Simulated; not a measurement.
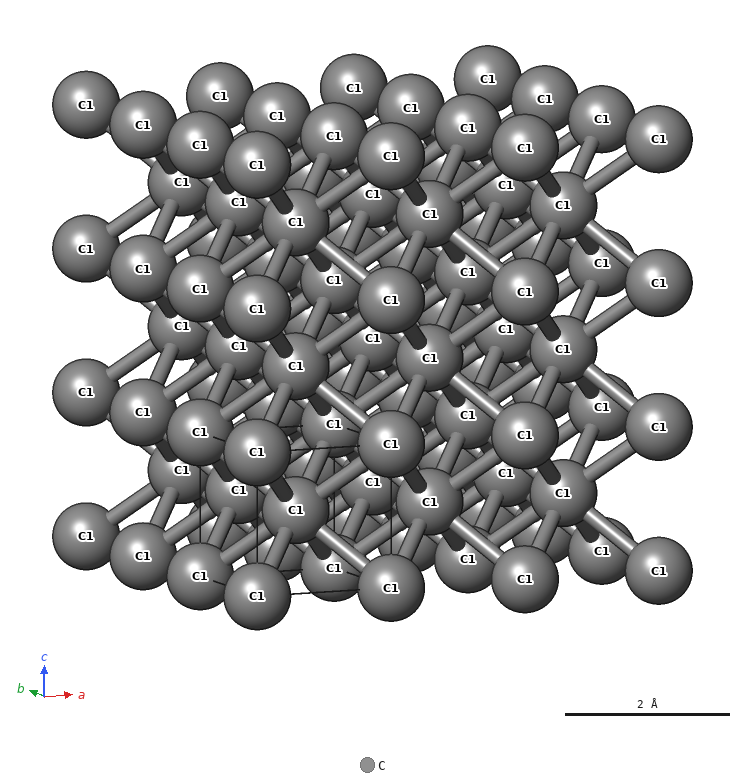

The input geometry of run A (ball-and-stick view of the cell 2 times as large as that of the calculation, set on its symmetry axes, repeated 3 × 3 × 3, seen slightly off an axis; atoms are numbered from 1 in the order of the input). An atom can appear more than once, as a periodic image. Near neighbours in the periodic cell (some may lie outside the picture): C has 8 C at 1.54 Å.

# C: a failed or faulty run and its cure

System: C (1 atom in the cell).
Method of run A: DFT, LDA, plane waves, PAW, no spin polarisation.

Some settings of this run were made unusual or wrong on purpose. Text and figures count atoms from 1; the logs count them from 0 in places.

### Input, run A
```yaml
crystal:
  lattice:
    - [-0.8916841348, 0.8916841348, 0.8916841348]
    - [0.8916841348, -0.8916841348, 0.8916841348]
    - [0.8916841348, 0.8916841348, -0.8916841348]
  atoms:
    - { symbol: C, position: [0.0, 0.0, 0.0] }
kpoints:
  mp_grid: { grid: [1, 1, 1] }
scf:
  occupations: { method: fermi_dirac, width: 0.1 }
  max_iter: 60
hamiltonian:
  xc: lda
  pseudopotentials: { kind: paw }
output:
  forces: true
  stress: true
  eigenvalues: true
basis:
  ecutwfc: 250
```

Command:
```bash
dft run input.yaml --threads 1 --pin off --max-ram 2048MiB --backend cpu --events-out ev --progress --plain --runs-dir out
```

Hardware: 1 thread of Arm Neoverse V2, 112 GiB of memory available, shared host.

### Output, shortened to warnings, some set-up lines, iterations and results (run A)
```
Warning: basis.ecutwfc = 250 eV is below the records' recommended 420 eV, and the density's cutoff is lower with it unless basis.ecutrho_ratio is high enough to keep the records' density cutoff: compare with a run at a higher cutoff
Basis set: ecut = 250 eV, 19 PW (Γ)
Symmetry: 48 space group operations
k-points: 1
Initial density: superposition of atomic densities (neutral atoms: chi_scale 0, normalization atom), corrected by the library's trained network
[...]
SCF iter   1: F=—  HF=-205.548757 eV  |F-HF|=—  |Δ(HF+E_count)|=         —  Δρ=4.72e-1  dr2=2.10e0  ethr=1.77e-3  ⟨swp⟩=1.0  Hψ=19  notcnv=0
SCF iter   2: F=—  HF=-204.658581 eV  |F-HF|=—  |Δ(HF+E_count)|=   8.90e-1  Δρ=2.22e-1  dr2=4.59e-1  ethr=1.77e-3  ⟨swp⟩=2.0  Hψ=16  notcnv=0
SCF iter   3: F=—  HF=-204.416486 eV  |F-HF|=—  |Δ(HF+E_count)|=   2.42e-1  Δρ=3.45e-3  dr2=4.10e-5  ethr=1.77e-3  ⟨swp⟩=2.0  Hψ=10  notcnv=0
SCF iter   4: F=—  HF=-204.416504 eV  |F-HF|=—  |Δ(HF+E_count)|=   1.78e-5  Δρ=4.19e-4  dr2=6.04e-7  ethr=1.02e-6  ⟨swp⟩=1.0  Hψ=6  notcnv=0
SCF iter   5: F=-204.416504 eV  HF=-204.416504 eV  |F-HF|=9.86e-11  |Δ(HF+E_count)|=   4.05e-7  Δρ=4.47e-6  dr2=1.94e-10  ethr=1.51e-8  ⟨swp⟩=1.0  Hψ=6  notcnv=0
SCF iter   6: F=-204.416504 eV  HF=-204.416504 eV  |F-HF|=5.68e-14  |Δ(HF+E_count)|=  8.95e-11  Δρ=1.04e-7  dr2=7.78e-14  ethr=4.86e-12  ⟨swp⟩=1.0  Hψ=15  notcnv=0
SCF 1 converged in 6 iterations: F = -204.416504 eV  dr2 = 7.78e-14
SCF converged after 6 iterations
Free energy (F): -204.416504 eV
Harris-Foulkes:  -204.416504 eV  (|F-HF|=5.68e-14)
Internal energy: -204.034596 eV  (E = F + TS)
E sigma→0 (E₀):  -204.225550 eV
Entropy (-TS):   -0.381909 eV (-381.909 meV/atom)
Fermi energy:    56.093847 eV
--- Per-component energies (eV) ---
  E_band       = 106.411845
  E_kinetic    = 149.454500
  E_local      = -24.589928  (includes V_loc(G=0)·N_el)
  E_nonlocal   = 52.399819
  E_hartree    = 5.069476
  E_xc         = -53.093501
  E_vxc        = -66.200222  (∫ρ·V_xc dr)
  E_paw        = -98.260939  (= ΣΔE_a)
  E_vpaw       = -14.791708  (= ΣTr[D̂ρ^β])
  E_aug_tail   = 0.000429  (compensation charges beyond the density's cutoff)
  E_ewald      = -235.077286
  E_core_change = 0.062833  (= ΣΔE_core)
  E_smearing   = -0.381909  (= −TS)
  E_closure    = 0.000000  (closes the sum)
  Σ components = -204.416504   (vs F -204.416504, Δ=0.00e0)
--- Forces (eV/Å), atoms counted from 1 ---
  atom   1  C     -0.00000000     0.00000000    -0.00000000
  max |Σ_I F_I| component: 4.93e-31 eV/Å
--- Stress (GPa, compression-positive) ---
     2813.742809       0.000000       0.000000
        0.000000    2813.742809       0.000000
       -0.000000       0.000000    2813.742809
  P = ⅓ Tr σ = 2813.7428 GPa (28137.428 kbar)
```

Q: Diagnose this run and give a change of the input that cures it.

A: A setting was made wrong on purpose: one k-point for a small cell (`kpoints.mp_grid.grid`). One point cannot sample the zone of a small cell. The program still converged; that alone doesn't make its numbers results for the intended system. Warnings of the run: the cutoff is below the recommended one.

A run of the same system that converges differs from this input as follows (lines with − go, lines with + come):
```diff
-  mp_grid: { grid: [1, 1, 1] }
+  mp_grid: { grid: [22, 22, 22] }
-  max_iter: 60
```

### Output, shortened to warnings, some set-up lines, iterations and results (run B)
```
Warning: basis.ecutwfc = 250 eV is below the records' recommended 420 eV, and the density's cutoff is lower with it unless basis.ecutrho_ratio is high enough to keep the records' density cutoff: compare with a run at a higher cutoff
Basis set: ecut = 250 eV, 19 PW (Γ)
Symmetry: 48 space group operations
k-points: 328 of 10648
Initial density: superposition of atomic densities (neutral atoms: chi_scale 0, normalization atom), corrected by the library's trained network
[...]
SCF iter   1: F=—  HF=-233.482399 eV  |F-HF|=—  |Δ(HF+E_count)|=         —  Δρ=6.42e-2  dr2=1.99e-2  ethr=1.77e-3  ⟨swp⟩=2.8  Hψ=11434  notcnv=0
SCF iter   2: F=—  HF=-233.509194 eV  |F-HF|=—  |Δ(HF+E_count)|=   2.68e-2  Δρ=3.22e-2  dr2=4.99e-3  ethr=4.96e-4  ⟨swp⟩=1.0  Hψ=4592  notcnv=0
SCF iter   3: F=—  HF=-233.518199 eV  |F-HF|=—  |Δ(HF+E_count)|=   9.01e-3  Δρ=1.18e-4  dr2=1.37e-7  ethr=1.25e-4  ⟨swp⟩=1.0  Hψ=1896  notcnv=0
SCF iter   4: F=—  HF=-233.518200 eV  |F-HF|=—  |Δ(HF+E_count)|=   5.18e-7  Δρ=1.88e-5  dr2=3.01e-9  ethr=3.43e-9  ⟨swp⟩=2.1  Hψ=2519  notcnv=0
SCF iter   5: F=-233.518200 eV  HF=-233.518200 eV  |F-HF|=3.00e-11  |Δ(HF+E_count)|=   2.53e-9  Δρ=2.49e-6  dr2=5.91e-11  ethr=7.53e-11  ⟨swp⟩=2.1  Hψ=2511  notcnv=0
SCF iter   6: F=-233.518200 eV  HF=-233.518200 eV  |F-HF|=5.68e-14  |Δ(HF+E_count)|=  2.48e-11  Δρ=5.65e-8  dr2=1.30e-14  ethr=1.48e-12  ⟨swp⟩=1.4  Hψ=6509  notcnv=0
SCF 1 converged in 6 iterations: F = -233.518200 eV  dr2 = 1.30e-14
SCF converged after 6 iterations
Free energy (F): -233.518200 eV
Harris-Foulkes:  -233.518200 eV  (|F-HF|=5.68e-14)
Internal energy: -233.512485 eV  (E = F + TS)
E sigma→0 (E₀):  -233.515342 eV
Entropy (-TS):   -0.005715 eV (-5.715 meV/atom)
Fermi energy:    32.684419 eV
--- Per-component energies (eV) ---
  E_band       = 72.758822
  E_kinetic    = 116.720068
  E_local      = 0.058376  (includes V_loc(G=0)·N_el)
  E_nonlocal   = 31.098989
  E_hartree    = 0.920798
  E_xc         = -55.434717
  E_vxc        = -69.397392  (∫ρ·V_xc dr)
  E_paw        = -91.861679  (= ΣΔE_a)
  E_vpaw       = -7.562949  (= ΣTr[D̂ρ^β])
  E_aug_tail   = 0.000132  (compensation charges beyond the density's cutoff)
  E_ewald      = -235.077286
  E_core_change = 0.062833  (= ΣΔE_core)
  E_smearing   = -0.005715  (= −TS)
  E_closure    = 0.000000  (closes the sum)
  Σ components = -233.518200   (vs F -233.518200, Δ=0.00e0)
--- Forces (eV/Å), atoms counted from 1 ---
  atom   1  C      0.00000000    -0.00000000     0.00000000
  max |Σ_I F_I| component: 4.88e-33 eV/Å
--- Stress (GPa, compression-positive) ---
      907.111038      -0.000000       0.000000
       -0.000000     907.111038       0.000000
       -0.000000       0.000000     907.111038
  P = ⅓ Tr σ = 907.1110 GPa (9071.110 kbar)
```

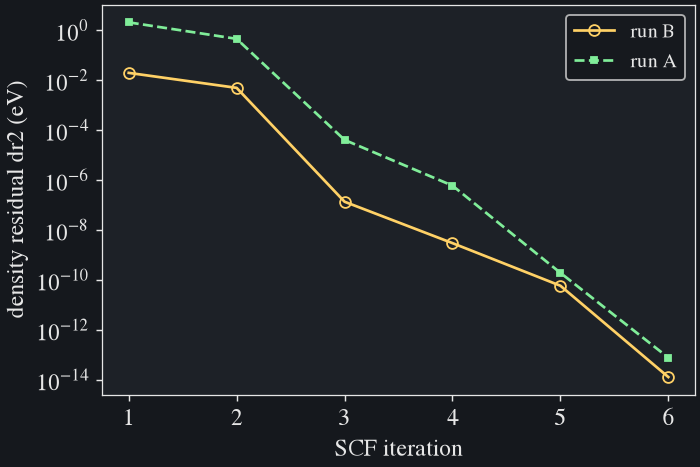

Convergence of the two runs: density residual dr2 against the SCF iteration. Run B takes 6 iterations in all, and run A takes 6.

### The two runs side by side

```csv
quantity,run A,run B
outcome,converged,converged
free energy per atom (eV),−204.4165,−233.5182
"energy per atom, smearing taken to zero (eV)",−204.2255,−233.5153
pressure (GPa),2813.74,907.11
largest force (eV/Å),0.000,0.000
SCF iterations,6,6
irreducible k-points,1,328
plane waves at Γ,19,19
```

The free energy of run B is 29101.7 meV per atom lower, which comes mainly from the change of mesh; a solver setting shouldn't move a converged energy. The pressure goes from 2813.74 to 907.11 GPa. The number of SCF iterations is the same. The irreducible k-points go from 1 to 328.

Notes on run B: The program warns: the cutoff is below the recommended one.

Of two timed runs behind this, the shorter needed 0.2 s of wall time and the longer 0.73 s, on one thread of Arm Neoverse V2. The machines were shared with other jobs. The program was a development build.
